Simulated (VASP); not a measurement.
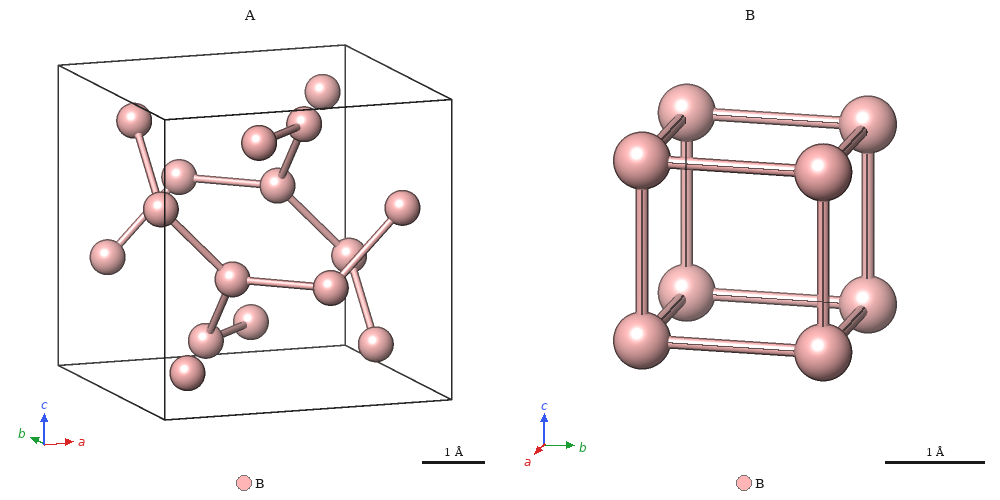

Two structures of B, each relaxed (cell and atoms) at zero pressure; conventional cells in solid outline, small ones repeated, each panel with its own scale. Alike in all runs: VASP 6.6.1; functional PBE; VASP's PAW PBE potentials, release 64 (B); cutoff 600 eV; occupations gaussian, width 0.1 eV; no spin polarisation; no spin-orbit coupling. The k meshes have like spacings.

**Name the structure in each panel.**

A: 16 atoms a cell on a body-centred cubic lattice, Ia-3d; B: simple cubic (α-Po type), Pm-3m.

**Which of these is lowest in energy, and how far above it do the others lie?**

B, then A (+77 meV/atom), static energies at zero smearing.

**Collect the results in a table.**

| panel | space group | E − E(lowest) (meV/atom) | volume (Å³/atom) |
| --- | --- | --- | --- |
| B | Pm-3m | 0 | 6.7 |
| A | Ia-3d | 77 | 7.8 |

The starts are database entries or structure types tried for this composition, and the most stable form need not be among them.

Of two timed runs behind this (PBE cell relaxation), the shorter took 14 s of wall time and the longer 22 s, on one MPI rank of Intel Xeon 6975P-C (Granite Rapids). Launch command: `mpirun -np 1 vasp_std > vasp.out`. The hosts were shared with other jobs, which can slow a run.
